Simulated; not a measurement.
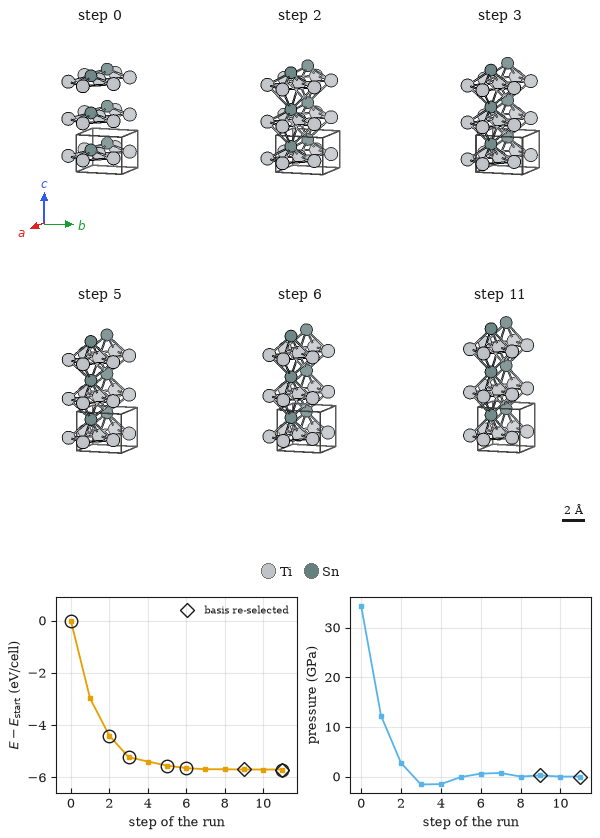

Frames of a relaxation of solid Ti₂Sn (a generated structure, set up in P4mm) (coarse preliminary run), marked on the history of the run. Style: ball-and-stick. Shown: the cell of the calculation, repeated 2 × 1 × 3 with one cell outlined, slightly off an axis.

The calculation used DFT PBE, scalar-relativistic, plane waves, PAW. Settings: plane-wave cutoff 420 eV; k-point mesh 4 × 4 × 6; occupations gaussian; smearing width 0.1 eV; no spin polarisation; cell and atoms relaxed; force threshold 0.04 eV/Å; at most 70 steps.

Describe the path.

Answer. The energy falls by 5.696 eV per cell of the calculation in 9 accepted moves (11 points after the start). Largest force component: 8.1 eV/Å at the start, 0.00036 eV/Å at the end. Pressure: 34.40 GPa at the start and 0.00 GPa at the end. At 2 points the geometry stayed and the basis and grid were re-selected for the new cell (energy shift of 7.6 meV per cell of the calculation at most each time). The Sn atom moves most relative to the cell: 0.82 Å along +c. By element the largest moves are Sn 0.82 Å, Ti 0.41 Å. The drawn cell changes as follows: a = b 4.381 → 4.066 Å (−7.2 %), c 3.419 → 3.975 Å (+16.3 %); the volume changes by +0.2 %. Near-neighbour distances that change, for instance: Sn–Ti 3.528 → 2.843 Å, Sn–Ti 2.286 → 2.843 Å, Ti–Ti 3.098 → 2.875 Å. New near contacts form, among them: Sn–Ti (3.53 → 2.84 Å). Among the angles between lasting bonds that change: Sn–Ti–Sn 146.8° → 91.3°, Ti–Sn–Ti 146.8° → 91.3°, Ti–Sn–Ti 85.3° → 60.7°. The space group (tolerance 0.01 Å) goes from P4mm (No. 99) to P4/mmm (No. 123). The run took 110 s on 1 thread of Intel(R) Xeon(R) Processor @ 2.50GHz (Skylake/Cascade Lake), on a shared host, peak memory 0.4 GiB. Energy changes below include the shifts from bases selected anew. From step 0 to 2: the Sn atom moves most (0.39 Å), volume +6.7 %, energy −4.399 eV per cell of the calculation. From step 2 to 3: the Sn atom moves most (0.20 Å), volume −1.2 %, energy −0.821 eV per cell of the calculation. From step 3 to 5: the Sn atom moves most (0.12 Å), volume −3.6 %, energy −0.326 eV per cell of the calculation. From step 5 to 6: the Sn atom moves most (0.02 Å), volume −1.5 %, energy −96.1 meV per cell of the calculation. From step 6 to 11: the Sn atom moves most (0.02 Å), volume +0.1 %, energy −53.9 meV per cell of the calculation.
